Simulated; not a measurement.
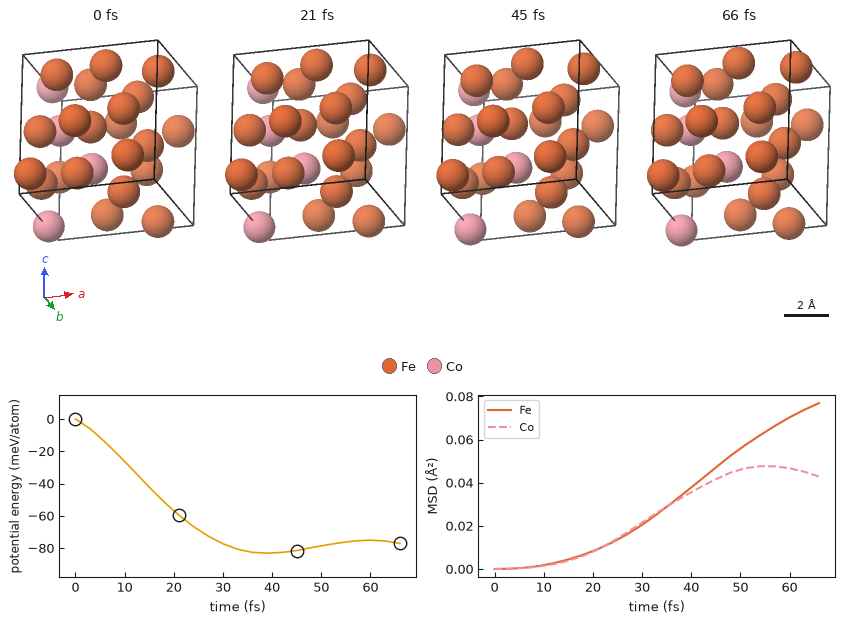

Molecular dynamics of an amorphous cell of composition Fe7Co (24 atoms in the cell), 66 fs long. It starts from the last geometry of an earlier run, with fresh velocities. Frames and the history of the run. Style: spheres-only. Shown: the simulation cell, from a free direction.

All numbers below come from DFT PBEsol, scalar-relativistic, plane waves, PAW. Settings: plane-wave cutoff 420 eV; k-point mesh 1 × 1 × 1; Fermi-Dirac smearing 0.05 eV; volume 1.04 times that of the reference cell; set temperature 300 K; time step 3 fs.

Question: What do the frames and curves show?

Answer: Root-mean-square distances from the starting positions over the second half, with the common drift of all atoms taken out: Fe 0.23 Å, Co 0.20 Å. The run lasts only 66 fs, too short to tell vibration from diffusion. Over the second half the temperature averages 519 K (spread ±157 K). That is above the set 300 K, because the structure releases potential energy faster than the thermostat removes it. The temperature is still falling (723 K in the second quarter, 367 K in the last), so the run isn't equilibrated. The potential energy in the second half lies on average 79.0 meV per atom below the first frame. The first frame is far from relaxed (forces up to 2.9 eV/Å), so much of the motion is the structure settling. The mean pressure there is −20.1 GPa.

Limits of the set-up: the k-point mesh may be coarse for a cell with partly filled bands; the periodic images lie only 6.3 Å apart, so the values are limited by the cell's size; an element that often carries a moment was run without spin polarisation.

Cost: 5.5 min on 2 threads of AMD EPYC (Zen 3), on a shared host, peak memory 0.69 GiB.
